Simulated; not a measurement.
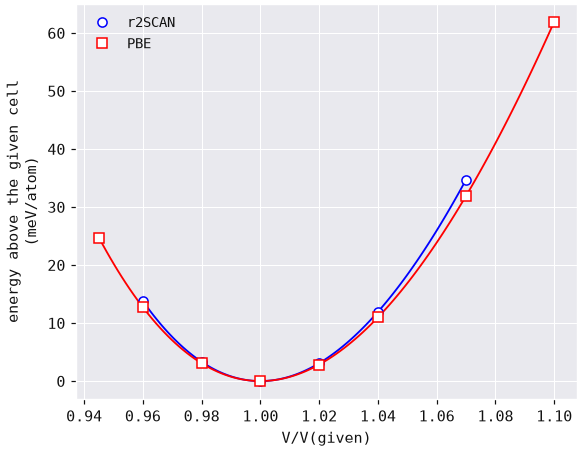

The plot gives the computed energy above the given cell against V/V(given), with one curve for each functional, for CeO₂ (space group Fm-3m).

How it was computed, with an electronic-structure code: plane-wave density functional theory, PAW datasets, Gaussian smearing 0.05 eV: equation of state, the given cell scaled in volume with shape and atoms relaxed at each volume (as far as symmetry leaves them free); third-order Birch-Murnaghan fit. All runs: no spin polarisation.

PAW set soft_2; symmetry use detected.

Settings that differ: r2SCAN: wave cutoff 500 eV, k mesh 8×8×8; PBE: wave cutoff 420 eV, k mesh 12×12×12; V(given) differs: r2SCAN 13.40 Å³/atom, PBE 13.60 Å³/atom.

> Order the curves by fitted bulk modulus, smallest first.

PBE 174, r2SCAN 191 GPa.

Time and hardware: 14 of the runs behind this (inputs of 3 atoms) took 3.5 to 33 s of wall time each (median 7.6 s), on 2 threads of Arm Neoverse N1. The hosts were shared, and the program was a development build.
